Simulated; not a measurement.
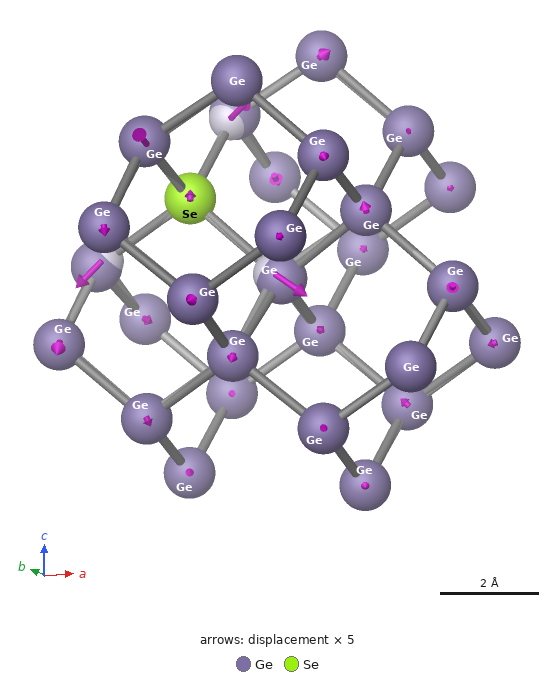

A relaxation of a defect cell of composition Ge$_{63}$Se (cell charge +2). The starting structure is drawn faded, the final one solid; purple arrows show the displacements, 5 times their true length.

The picture is a ball-and-stick view of the atoms within 5.0 Å of the atom that moves most (axes of the cell of the calculation (origin shifted)), seen slightly off an axis.

Level of theory: DFT, PBEsol, PAW, plane waves. Set-up: plane-wave cutoff 420 eV; k-point mesh 1 × 1 × 1; mesh shifted by (0.25, 0.25, 0.25); no spin polarisation; atoms relaxed in a fixed cell; force threshold 0.03 eV/Å; at most 80 steps.

Which element moves most?

Germanium: up to 0.17 Å, against 0.05 Å for selenium.

Describe the change and its energy.

The atom that moves furthest is a Ge atom (0.17 Å roughly along [1 −1 −1]). Largest moves by element: Ge 0.17 Å, Se 0.05 Å. The lattice vectors keep their values. Some distances before and after: Ge–Se 2.399 → 2.605 Å, Ge–Se 2.444 → 2.612 Å, Ge–Se 2.462 → 2.616 Å, Ge–Se 2.462 → 2.574 Å. Bond angles that change, for instance: Ge–Ge–Ge 111.7° → 105.1°, Ge–Ge–Ge 109.3° → 104.2°, Ge–Ge–Se 110.3° → 105.4°. Over 3 geometry steps the energy falls by 0.967 eV per cell of the calculation. The largest force component goes from 1.3 to 0.017 eV/Å. Cost: 10 s on 1 × NVIDIA GB300 Max-Q with 8 threads of Arm Neoverse-V2, peak memory 2.2 GiB.

Limits of the set-up: the cell is charged, on a uniform background, and energies carry no finite-size correction.
